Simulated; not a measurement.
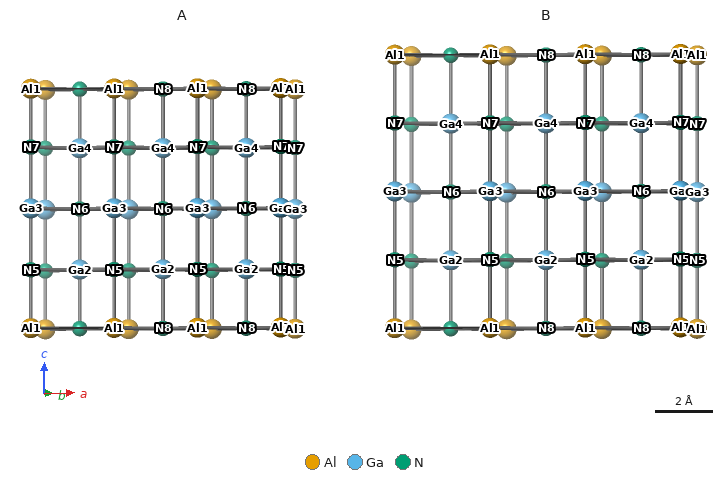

Two geometries of crystalline AlGa3N4 (a generated structure, set up in P4/mmm) (coarse preliminary run), drawn at one scale. One is the start of a relaxation, the other its converged end. Style: ball-and-stick. Shown: the cell of the calculation, repeated 3 × 1 × 1 with one cell outlined, from a free direction.

The calculation used DFT PBE, scalar-relativistic, plane waves, PAW. Settings: plane-wave cutoff 420 eV; k-point mesh 6 × 6 × 2; occupations gaussian; smearing width 0.1 eV; no spin polarisation; cell and atoms relaxed; force threshold 0.04 eV/Å; at most 70 steps.

Question: Which geometry has the lower energy?

Answer: Structure A is the relaxed one. The energy falls by 733 meV per atom in 6 accepted moves (8 points after the start). The largest force component goes from 0.41 to 0.001 eV/Å. Pressure: −33.92 GPa at the start and 0.00 GPa at the end. The SCF was repeated twice at an unchanged geometry on a basis and grid sized afresh for the cell, which shifted the energy by 3.6 meV per atom at most. The largest moves relative to the cell, 0.053 Å, are those of N5 and N7. N5 goes along −c. Largest moves by element: N 0.053 Å, Ga 0.028 Å. Al stays in place. Cell: a = b 3.413 → 2.984 Å (−12.6 %), c 9.652 → 8.451 Å (−12.4 %). Volume −33.0 %. Among the contacts that change: Al1–N5 2.413 → 2.060 Å, Ga2–N8 2.413 → 2.085 Å, Al1–N8 2.413 → 2.110 Å, Ga2–N5 2.413 → 2.110 Å. The space group stays P4/mmm (No. 123). Cost: 14 s on 1 thread of AMD EPYC 9B45 (Zen 5), on a shared host, peak memory 0.45 GiB.
